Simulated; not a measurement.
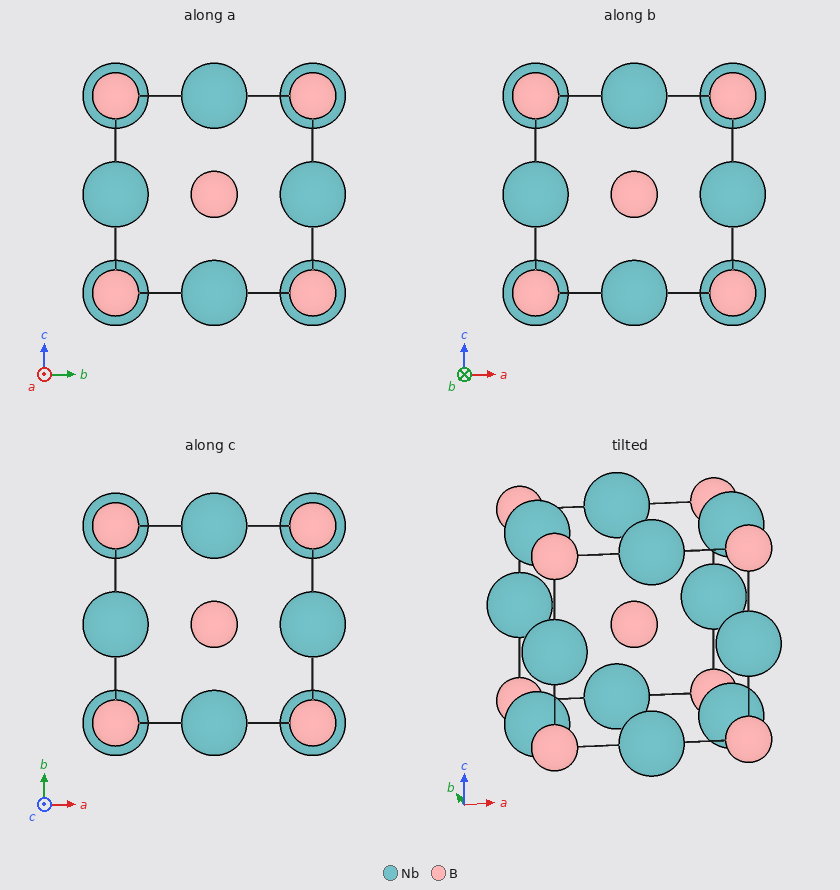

We look at a spheres-only model of the crystal along the a axis, along the b axis, along the c axis and slightly off an axis. The parallelepiped is the conventional unit cell.

Lattice parameters: a = 4.241 Å, b = 4.241 Å, c = 4.241 Å, α = 90.00°, β = 90.00°, γ = 90.00°. Put a along x and b in the xy plane.

Question: Set out the cell and atoms as a POSCAR file.

Answer:
```
Nb B
1.0
     4.241    0.000    0.000
     0.000    4.241    0.000
     0.000    0.000    4.241
Nb B
3 2
Direct
  0.5000 0.0000 0.0000
  0.0000 0.5000 0.0000
  0.0000 0.0000 0.5000
  0.5000 0.5000 0.5000
  0.0000 0.0000 0.0000
```

It derives from a random cell made by a generator, so it need not be a real form of the compound. Earlier steps of the study may have refined or changed the cell and positions. It was the input of a calculation with the program.

The PBE single point behind this (5 atoms in its input) needed 53 s on one thread of Intel Xeon 6975P-C (Granite Rapids), with a peak memory of 0.48 GiB. The host was shared, and the program was a development build.
